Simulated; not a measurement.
## AlRu: geometry relaxation

The run: geometry relaxation of AlRu (2 atoms in the cell). Method and program: DFT PBE, scalar-relativistic, plane waves, PAW, no spin polarisation.

The structure was made by a generator, so it may or may not be a known phase. Figures and captions count atoms from 1; the log counts them from 0 in places.

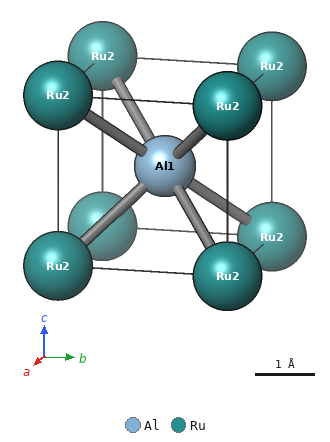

Fig. 1: The structure as given in the input (ball-and-stick view of the cell of the calculation, seen slightly off an axis; atoms are numbered from 1 in the order of the input).

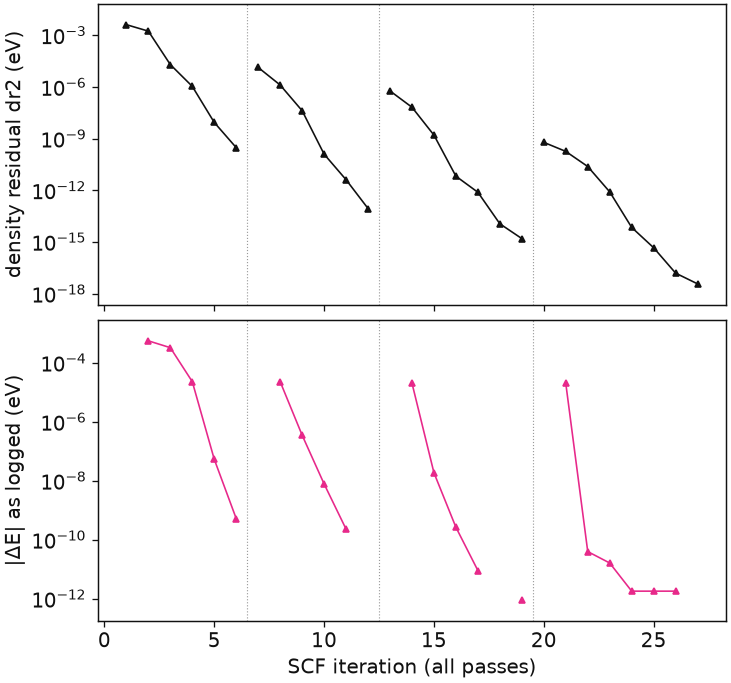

Fig. 2: Convergence of the self-consistent field: density residual dr2 and size of the energy change against the SCF iteration. The dotted lines part the SCF passes of the relaxation: geometry steps, rejected trials and re-solves on a re-selected basis. The passes take 6, 6, 7 and 8 iterations.

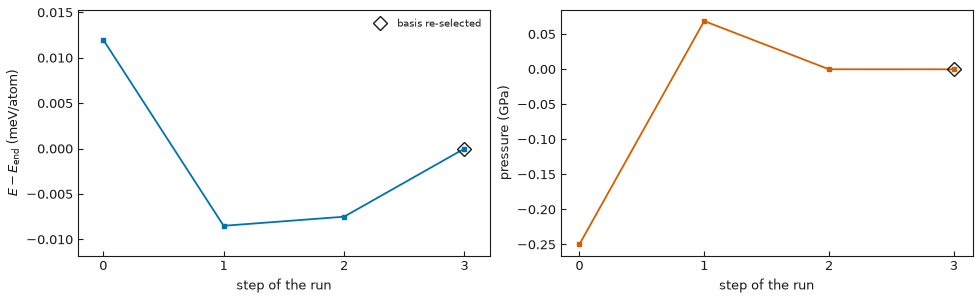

Fig. 3: Progress of the relaxation, step by step (the first geometry is step 0 here and step 1 in the log). No atom moves by more than 0.005 Å relative to the cell. The energy falls by next to nothing (0.0 meV per atom) in 2 geometry steps. All forces vanish by symmetry, so only the cell relaxes. The pressure goes from −0.25 to 0.00 GPa. A last SCF at the same geometry on a re-selected plane-wave basis shifts the energy by +0.0 meV per atom.

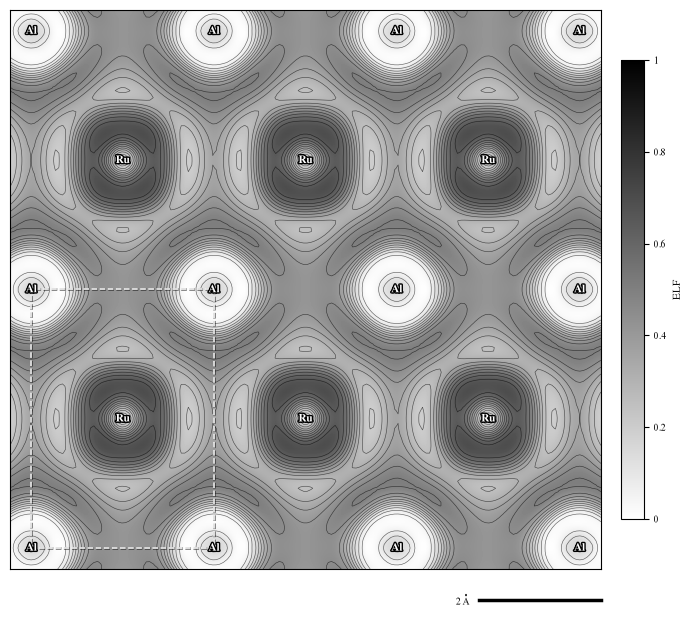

Fig. 4: Electron localisation function on the (110) plane of the conventional cell. The section cuts through Al and Ru sites. Al–Ru (2.60 Å): the ELF is about 0.40 at the midpoint (no shared electron pair). The strong features right at Ru lie inside the PAW spheres (semicore, d or f shells) and say nothing about bonding. The plotted fields are those of the smooth pseudo-waves, so they aren't physical inside the PAW spheres.

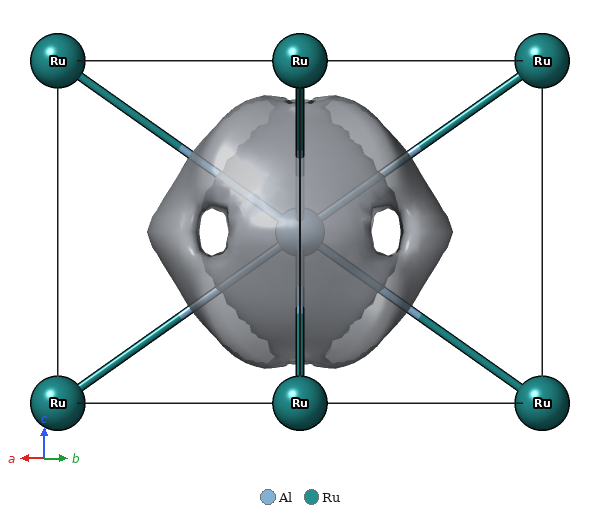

Fig. 5: Isosurface of the electron localisation function at 0.45 (grey), seen along [110]. Core shells and regions of very low density are left out. Sticks mark near contacts. The outline is the cell set on symmetry axes. Along the contacts the grid gives the following. Al–Ru (2.60 Å): the ELF is about 0.40 at the midpoint (no shared electron pair).

These pictures come from the run below.

**The input**
```yaml
crystal:
  lattice:
    - [3.0049059857, 0.0, 0.0]
    - [0.0, 3.0049059857, 0.0]
    - [0.0, 0.0, 3.0049059857]
  atoms:
    - { symbol: Al, position: [0.5, 0.5, 0.5] }
    - { symbol: Ru, position: [0.0, 0.0, 0.0] }
basis:
  ecutwfc: 420
kpoints:
  mp_grid: { grid: [18, 18, 18] }
hamiltonian:
  xc: pbe
scf:
  occupations: { method: gaussian, width: 0.1 }
output:
  forces: true
  stress: true
  eigenvalues: true
  write_density: true
  write_potential: true
  elf: true
  volumetric_format: npy
relax:
  adjacent_minimum: "off"
  f_tol: 0.01
  max_steps: 80
  cell: { stress_tol: 0.05 }
```

Run as:
```bash
dft run input.yaml --threads 1 --pin off --max-ram 2048MiB --backend cpu --events-out ev --progress --plain --runs-dir out
```

**The program's output**
```
Engine: dft, aarch64-unknown-linux-gnu
Pseudopotentials: kind: paw
Pseudopotential: Al, paw, valence charge 3, recommended cutoff 420 eV (normal), Al.paw
Pseudopotential: Ru, paw, valence charge 16, recommended cutoff 420 eV (normal), Ru.paw
Functional definition: PBE
  parameter kappa = 0.804
  parameter beta = 0.06672455060314922
  exchange = pbe_x(kappa = kappa, mu = beta*pi^2/3)
  correlation = pbe_c(beta = beta)
Crystal: 2 atoms, lattice volume = 27.133 Å³
Basis set: ecut = 420 eV, 515 PW (Γ), exchange–correlation on 48×48×48 points (8 copies of the dense FFT grid, shifted against one another)
Bands: 14, of which v1, the nominal top of the filled ones, is band 10 counted from 1 (9 counted from 0)
Symmetry: 48 space group operations
Space group: Pm-3m (ITA 221), of the structure as read, at distance tolerance 3.0e-5 Å
k-points: 220 of 5832
Non-local potential: Al, projectors of the file, l = 0: 2, l = 1: 2, l = 2: 1
Non-local potential: Ru, projectors of the file, l = 0: 3, l = 1: 2, l = 2: 2, l = 3: 1
PAW form: soft (Blöchl's): semilocal exchange-correlation on the pseudo side does not see the compensation charge
PAW one-centre angular grid: Al, 110 points (default); XC on 64 Gauss nodes
PAW one-centre angular grid: Ru, 590 points (default); XC on 64 Gauss nodes
Initial density: superposition of atomic densities (neutral atoms: chi_scale 0, normalization atom), corrected by the library's trained network
Initial wavefunctions: pseudopotential atomic-orbital guess
Functional: x = pbe(κ = 0.804, μ = 0.2195149727645171), c = pbe(β = 0.06672455060314922)
SCF iter   1: F=—  HF=-6417.474087 eV  |F-HF|=—  |Δ(HF+E_count)|=         —  Δρ=3.79e-3  dr2=4.20e-3  ethr=1.77e-3  ⟨swp⟩=5.0  Hψ=16217  notcnv=0
preconditioner: auto → none  [metal: Δε(μ)=0.007 eV  Ē_g=8.760 eV  σ=0.100 eV  W_gap=0.04  n_scr=6 (ndim 8)  ℏωp=23.6 eV  f_vac=0.000  D(μ)=1.48/eV (n_scr^D=18)  sad-step TF]
SCF iter   2: F=—  HF=-6417.473524 eV  |F-HF|=—  |Δ(HF+E_count)|=   5.63e-4  Δρ=2.30e-3  dr2=1.77e-3  ethr=2.21e-5  ⟨swp⟩=2.0  Hψ=5106  notcnv=0
SCF iter   3: F=—  HF=-6417.473194 eV  |F-HF|=—  |Δ(HF+E_count)|=   3.30e-4  Δρ=3.02e-4  dr2=2.03e-5  ethr=9.33e-6  ⟨swp⟩=2.0  Hψ=3873  notcnv=0
SCF iter   4: F=—  HF=-6417.473171 eV  |F-HF|=—  |Δ(HF+E_count)|=   2.32e-5  Δρ=9.21e-5  dr2=1.10e-6  ethr=1.07e-7  ⟨swp⟩=2.1  Hψ=4027  notcnv=0
iter 5 did not close the SCF: its close was put off for the readings that it lacked (scf_convergence_deferred on its scf_iter line)
SCF iter   5: F=-6417.473171 eV  HF=-6417.473171 eV  |F-HF|=2.72e-9  |Δ(HF+E_count)|=   5.40e-8  Δρ=1.11e-5  dr2=8.87e-9  ethr=5.77e-9  ⟨swp⟩=2.3  Hψ=5077  notcnv=0
SCF iter   6: F=-6417.473171 eV  HF=-6417.473171 eV  |F-HF|=3.64e-11  |Δ(HF+E_count)|=  5.26e-10  Δρ=2.54e-6  dr2=3.06e-10  ethr=4.67e-11  ⟨swp⟩=4.7  Hψ=15185  notcnv=0
SCF 1 converged in 6 iterations: F = -6417.473171 eV  dr2 = 3.06e-10
  greatest PAW one-centre occupation: 0.998 electrons in one spin orbital (limit 2), on the Ru atom at site 1 (counted from 0), in its partial waves of l = 0
relax step   1: F+E_penalty+E_count = -6417.47317062 eV  Δ(F+E_penalty+E_count) = +0.000e0 eV  max|allowed force component| = 6.574e-31 eV/Å  Δτ_max = 0.0000 Å  P = -0.250 GPa  Ω = 27.133 Å³  (6 SCF iters, dr2 threshold 1.00e-7 eV, accepted)
Crystal: 2 atoms, lattice volume = 27.090 Å³
Initial density: handed on by an earlier stage of this run
Initial wavefunctions: those handed on with the density
iter 1 solved again at ethr=7.35e-8 eV; its pass at ethr=3.10e-3 eV (dr2=1.40e-5 eV) is discarded
SCF iter   1: F=—  HF=-6417.473236 eV  |F-HF|=—  |Δ(HF+E_count)|=         —  Δρ=1.90e-4  dr2=1.38e-5  ethr=7.35e-8  ⟨swp⟩=2.1  Hψ=16913  notcnv=0
preconditioner: auto → none  [metal: Δε(μ)=0.010 eV  Ē_g=8.773 eV  σ=0.100 eV  W_gap=0.06  n_scr=6 (ndim 8)  ℏωp=23.7 eV  f_vac=0.000  D(μ)=1.49/eV (n_scr^D=18)]
SCF iter   2: F=—  HF=-6417.473213 eV  |F-HF|=—  |Δ(HF+E_count)|=   2.32e-5  Δρ=6.38e-5  dr2=1.32e-6  ethr=7.26e-8  ⟨swp⟩=1.5  Hψ=3439  notcnv=0
iter 3 did not close the SCF: its close was put off for the readings that it lacked (scf_convergence_deferred on its scf_iter line)
SCF iter   3: F=-6417.473212 eV  HF=-6417.473212 eV  |F-HF|=3.05e-8  |Δ(HF+E_count)|=   3.55e-7  Δρ=1.22e-5  dr2=4.25e-8  ethr=6.93e-9  ⟨swp⟩=1.8  Hψ=3736  notcnv=0
iter 4 did not close the SCF: its close was put off for the readings that it lacked (scf_convergence_deferred on its scf_iter line)
SCF iter   4: F=-6417.473212 eV  HF=-6417.473212 eV  |F-HF|=1.62e-10  |Δ(HF+E_count)|=   7.88e-9  Δρ=1.45e-6  dr2=1.28e-10  ethr=2.24e-10  ⟨swp⟩=2.2  Hψ=4067  notcnv=0
iter 5 did not close the SCF: its close was put off for the readings that it lacked (scf_convergence_deferred on its scf_iter line)
SCF iter   5: F=-6417.473212 eV  HF=-6417.473212 eV  |F-HF|=2.73e-12  |Δ(HF+E_count)|=  2.31e-10  Δρ=2.02e-7  dr2=4.19e-12  ethr=1.00e-12  ⟨swp⟩=2.5  Hψ=4830  notcnv=0
SCF iter   6: F=-6417.473212 eV  HF=-6417.473212 eV  |F-HF|=1.82e-12  |Δ(HF+E_count)|=    0.00e0  Δρ=4.28e-8  dr2=8.94e-14  ethr=1.00e-12  ⟨swp⟩=3.5  Hψ=11410  notcnv=0
SCF 2 converged in 6 iterations: F = -6417.473212 eV  dr2 = 8.94e-14
relax step   2: F+E_penalty+E_count = -6417.47321228 eV  Δ(F+E_penalty+E_count) = -4.166e-5 eV  max|allowed force component| = 9.039e-32 eV/Å  Δτ_max = 0.0000 Å  P = +0.069 GPa  Ω = 27.090 Å³  energy of the carried Pulay correction = +1.758e-5 eV  (6 SCF iters, dr2 threshold 1.56e-7 eV, accepted)
Crystal: 2 atoms, lattice volume = 27.099 Å³
iter 1 solved again at ethr=3.18e-9 eV; its pass at ethr=3.10e-3 eV (dr2=6.04e-7 eV) is discarded
SCF iter   1: F=—  HF=-6417.473231 eV  |F-HF|=—  |Δ(HF+E_count)|=         —  Δρ=3.98e-5  dr2=5.99e-7  ethr=3.18e-9  ⟨swp⟩=2.1  Hψ=17101  notcnv=0
preconditioner: auto → none  [metal: Δε(μ)=0.010 eV  Ē_g=8.771 eV  σ=0.100 eV  W_gap=0.06  n_scr=6 (ndim 8)  ℏωp=23.7 eV  f_vac=0.000  D(μ)=1.49/eV (n_scr^D=18)]
SCF iter   2: F=—  HF=-6417.473210 eV  |F-HF|=—  |Δ(HF+E_count)|=   2.06e-5  Δρ=1.41e-5  dr2=6.75e-8  ethr=3.15e-9  ⟨swp⟩=2.0  Hψ=4192  notcnv=0
iter 3 did not close the SCF: its close was put off for the readings that it lacked (scf_convergence_deferred on its scf_iter line)
SCF iter   3: F=-6417.473210 eV  HF=-6417.473210 eV  |F-HF|=1.19e-9  |Δ(HF+E_count)|=   1.88e-8  Δρ=2.35e-6  dr2=1.63e-9  ethr=3.55e-10  ⟨swp⟩=1.7  Hψ=3709  notcnv=0
iter 4 did not close the SCF: its close was put off for the readings that it lacked (scf_convergence_deferred on its scf_iter line)
SCF iter   4: F=-6417.473210 eV  HF=-6417.473210 eV  |F-HF|=6.37e-12  |Δ(HF+E_count)|=  2.67e-10  Δρ=3.28e-7  dr2=6.72e-12  ethr=8.58e-12  ⟨swp⟩=2.2  Hψ=4086  notcnv=0
iter 5 did not close the SCF: its close was put off for the readings that it lacked (scf_convergence_deferred on its scf_iter line)
SCF iter   5: F=-6417.473210 eV  HF=-6417.473210 eV  |F-HF|=0.00e0  |Δ(HF+E_count)|=  9.09e-12  Δρ=6.24e-8  dr2=7.84e-13  ethr=1.00e-12  ⟨swp⟩=1.1  Hψ=3113  notcnv=0
iter 6 did not close the SCF: its close was put off for the readings that it lacked (scf_convergence_deferred on its scf_iter line)
SCF iter   6: F=-6417.473210 eV  HF=-6417.473210 eV  |F-HF|=0.00e0  |Δ(HF+E_count)|=    0.00e0  Δρ=7.83e-9  dr2=1.16e-14  ethr=1.00e-12  ⟨swp⟩=1.0  Hψ=3080  notcnv=0
SCF iter   7: F=-6417.473210 eV  HF=-6417.473210 eV  |F-HF|=2.73e-12  |Δ(HF+E_count)|=  9.09e-13  Δρ=5.94e-9  dr2=1.61e-15  ethr=1.00e-12  ⟨swp⟩=2.2  Hψ=9153  notcnv=0
SCF 3 converged in 7 iterations: F = -6417.473210 eV  dr2 = 1.61e-15
relax step   3: F+E_penalty+E_count = -6417.47321044 eV  Δ(F+E_penalty+E_count) = +1.832e-6 eV  max|allowed force component| = 9.450e-32 eV/Å  Δτ_max = 0.0000 Å  P = -0.000 GPa  Ω = 27.099 Å³  energy of the carried Pulay correction = +1.379e-5 eV  (7 SCF iters, accepted)
Initial wavefunctions: pseudopotential atomic-orbital guess (no wavefunctions were taken with the density)
iter 1 solved again at ethr=8.91e-9 eV; its pass at ethr=3.10e-3 eV (dr2=1.69e-6 eV) is discarded
SCF iter   1: F=—  HF=-6417.473216 eV  |F-HF|=—  |Δ(HF+E_count)|=         —  Δρ=3.12e-6  dr2=6.20e-10  ethr=8.91e-9  ⟨swp⟩=3.0  Hψ=24465  notcnv=0
SCF iter   2: F=—  HF=-6417.473195 eV  |F-HF|=—  |Δ(HF+E_count)|=   2.04e-5  Δρ=1.42e-6  dr2=1.85e-10  ethr=3.26e-12  ⟨swp⟩=2.2  Hψ=5329  notcnv=0
SCF iter   3: F=—  HF=-6417.473195 eV  |F-HF|=—  |Δ(HF+E_count)|=  4.00e-11  Δρ=6.35e-7  dr2=2.45e-11  ethr=1.00e-12  ⟨swp⟩=2.0  Hψ=4258  notcnv=0
iter 4 did not close the SCF: its close was put off for the readings that it lacked (scf_convergence_deferred on its scf_iter line)
SCF iter   4: F=-6417.473195 eV  HF=-6417.473195 eV  |F-HF|=1.82e-12  |Δ(HF+E_count)|=  1.64e-11  Δρ=7.82e-8  dr2=8.28e-13  ethr=1.00e-12  ⟨swp⟩=1.0  Hψ=3080  notcnv=0
iter 5 did not close the SCF: its close was put off for the readings that it lacked (scf_convergence_deferred on its scf_iter line)
SCF iter   5: F=-6417.473195 eV  HF=-6417.473195 eV  |F-HF|=1.82e-12  |Δ(HF+E_count)|=  1.82e-12  Δρ=1.02e-8  dr2=7.16e-15  ethr=1.00e-12  ⟨swp⟩=1.0  Hψ=3080  notcnv=0
iter 6 did not close the SCF: its close was put off for the readings that it lacked (scf_convergence_deferred on its scf_iter line)
SCF iter   6: F=-6417.473195 eV  HF=-6417.473195 eV  |F-HF|=1.82e-12  |Δ(HF+E_count)|=  1.82e-12  Δρ=1.80e-9  dr2=4.73e-16  ethr=1.00e-12  ⟨swp⟩=1.0  Hψ=3080  notcnv=0
iter 7 did not close the SCF: its close was put off for the readings that it lacked (scf_convergence_deferred on its scf_iter line)
SCF iter   7: F=-6417.473195 eV  HF=-6417.473195 eV  |F-HF|=1.82e-12  |Δ(HF+E_count)|=  1.82e-12  Δρ=3.73e-10  dr2=1.59e-17  ethr=1.00e-12  ⟨swp⟩=1.0  Hψ=3080  notcnv=0
SCF iter   8: F=-6417.473195 eV  HF=-6417.473195 eV  |F-HF|=9.09e-13  |Δ(HF+E_count)|=    0.00e0  Δρ=2.05e-10  dr2=3.78e-18  ethr=1.00e-12  ⟨swp⟩=2.0  Hψ=7531  notcnv=0
SCF 4 converged in 8 iterations: F = -6417.473195 eV  dr2 = 3.78e-18
relax step   4: F+E_penalty+E_count = -6417.47319523 eV  Δ(F+E_penalty+E_count) = +1.521e-5 eV  max|allowed force component| = 1.233e-31 eV/Å  Δτ_max = 0.0000 Å  P = -0.000 GPa  Ω = 27.099 Å³  stress off target by 1.81e-4 GPa  SCF on the basis re-selected at this cell (its energy is not comparable with the rows above)  (8 SCF iters)
basis re-selected at this cell: Δ(F+E_penalty+E_count) = +1.521e-5 eV, ΔP = -0.000 GPa vs the last step (what re-selecting the basis moved, of the pressure what is left beyond the Pulay correction that the steps carried, after the strain that the cell walked since its last selection, with what the two solves' SCF thresholds leave and, on support functions, any second-order correction that the steps lacked; it is no measure of the basis error at this ecutwfc). This SCF's stress stands 1.81e-4 GPa from its target on what of the cell is left free (relax.cell.stress_tol is 5.00e-2 GPa) and its largest allowed force component is 1.23e-31 eV/Å (relax.f_tol is 1.00e-2 eV/Å): within both
SCF converged after 8 iterations
Free energy (F): -6417.473195 eV
Harris-Foulkes:  -6417.473195 eV  (|F-HF|=9.09e-13)
Internal energy: -6417.465727 eV  (E = F + TS)
E sigma→0 (E₀):  -6417.469461 eV
Entropy (-TS):   -0.007468 eV (-3.734 meV/atom)
Fermi energy:    15.873849 eV
--- Per-component energies (eV) ---
  E_band       = -123.884748
  E_kinetic    = 542.622205
  E_local      = -1809.511408  (includes V_loc(G=0)·N_el)
  E_nonlocal   = 354.536282
  E_hartree    = 642.847816
  E_xc         = -231.993364
  E_vxc        = -270.417482  (∫ρ·V_xc dr)
  E_paw        = -3929.162762  (= ΣΔE_a)
  E_vpaw       = -226.809808  (= ΣTr[D̂ρ^β])
  E_aug_tail   = -0.000170  (compensation charges beyond the density's cutoff)
  E_ewald      = -1986.804327
  E_smearing   = -0.007468  (= −TS)
  E_closure    = -0.000000  (closes the sum)
  Σ components = -6417.473195   (vs F -6417.473195, Δ=0.00e0)
--- Forces (eV/Å), atoms counted from 1 ---
  atom   1  Al     0.00000000    -0.00000000     0.00000000
  atom   2  Ru    -0.00000000     0.00000000    -0.00000000
  max |Σ_I F_I| component: 1.40e-31 eV/Å
--- Stress (GPa, compression-positive) ---
       -0.000181      -0.000000       0.000000
        0.000000      -0.000181      -0.000000
        0.000000      -0.000000      -0.000181
  P = ⅓ Tr σ = -0.0002 GPa (-0.002 kbar)
--- Band table (eV; the first three rows and the last of 220) ---
  k-point 0: bands = ["-55.9148", "-25.8666", "-25.8666", "-25.8666", "6.2917", "12.3784", "12.3784", "16.0524", "16.0524", "16.0524", "21.9051", "21.9051", "21.9051", "26.7407"]
  k-point 1: bands = ["-55.9143", "-25.8727", "-25.8661", "-25.8661", "6.3503", "12.3990", "12.3991", "15.9780", "15.9780", "16.0596", "21.6001", "22.0243", "22.0243", "26.6089"]
  k-point 2: bands = ["-55.9130", "-25.8902", "-25.8646", "-25.8646", "6.5246", "12.4508", "12.4594", "15.7765", "15.7765", "16.0805", "20.8798", "22.3602", "22.3602", "26.2459"]
  k-point 219: bands = ["-55.8713", "-26.0197", "-26.0197", "-26.0197", "11.3188", "11.3188", "11.3188", "17.4753", "17.4753", "18.3909", "19.9829", "19.9829", "19.9829", "24.3017"]
--- Relaxed structure (3 steps of the walk, 3 accepted, 1 SCFs on fresh bases) ---
  F+E_penalty+E_count = -6417.47319523 eV   max|allowed force component| = 1.233e-31 eV/Å   (the final SCF, on the basis selected at the relaxed cell)
  cell:  # Å, volume = 27.0994 Å³
    - [3.0036751610155283, 1.223767985496056e-34, 2.0061770254033706e-36]
    - [1.0632738234637863e-34, 3.0036751610155283, -1.2438297557500897e-34]
    - [2.0061770254033706e-36, -1.2438297557500897e-34, 3.0036751610155283]
  atoms:
    - { symbol: Al, position: [0.5, 0.5, 0.5] }
    - { symbol: Ru, position: [2.136428398040309e-35, -1.3045515988820643e-50, -5.341070995100715e-36] }
```

**Trajectory as extended XYZ (Å, eV, eV/Å), 4 frames, from step=1 to step=4**
```
2
Lattice="3.0049 0.0000 0.0000 0.0000 3.0049 0.0000 0.0000 0.0000 3.0049" Properties=species:S:1:pos:R:3:forces:R:3 step=1 energy=-6417.47317 pressure_GPa=-0.25
Al    1.5025    1.5025    1.5025    0.0000   0.0000   0.0000
Ru    0.0000    0.0000    0.0000    0.0000   0.0000   0.0000
2
Lattice="3.0033 0.0000 0.0000 0.0000 3.0033 0.0000 0.0000 0.0000 3.0033" Properties=species:S:1:pos:R:3:forces:R:3 step=2 energy=-6417.47321 pressure_GPa=0.07
Al    1.5017    1.5017    1.5017    0.0000   0.0000   0.0000
Ru    0.0000    0.0000    0.0000    0.0000   0.0000   0.0000
2
Lattice="3.0037 0.0000 0.0000 0.0000 3.0037 0.0000 0.0000 0.0000 3.0037" Properties=species:S:1:pos:R:3:forces:R:3 step=3 energy=-6417.47321 pressure_GPa=-0.00
Al    1.5018    1.5018    1.5018    0.0000   0.0000   0.0000
Ru    0.0000    0.0000    0.0000    0.0000   0.0000   0.0000
2
Lattice="3.0037 0.0000 0.0000 0.0000 3.0037 0.0000 0.0000 0.0000 3.0037" Properties=species:S:1:pos:R:3:forces:R:3 step=4 energy=-6417.47319 pressure_GPa=-0.00
Al    1.5018    1.5018    1.5018    0.0000   0.0000   0.0000
Ru    0.0000    0.0000    0.0000    0.0000   0.0000   0.0000
```

**Summary**

```json
{"quantity": "outcome", "value": "converged"}
{"quantity": "space group (tolerance 0.01 Å)", "value": "Pm-3m (221)"}
{"quantity": "electrons treated", "value": "19"}
{"quantity": "free energy", "value": "−6417.4732 eV"}
{"quantity": "Fermi energy", "value": "15.874 eV"}
{"quantity": "gap on the k-point mesh", "value": "none (metallic)"}
{"quantity": "pressure", "value": "0.00 GPa"}
{"quantity": "final volume", "value": "27.10 Å³"}
{"quantity": "largest force (length of the vector) at the end", "value": "under 0.001 eV/Å"}
{"quantity": "final cell", "value": "a = 3.004 Å, b = 3.004 Å, c = 3.004 Å, α = 90.00°, β = 90.00°, γ = 90.00°"}
{"quantity": "hardware", "value": "1 thread of Arm Neoverse V1, 24 GiB of memory available, shared host"}
{"quantity": "wall time", "value": "24 s"}
{"quantity": "peak memory", "value": "0.37 GiB"}
```
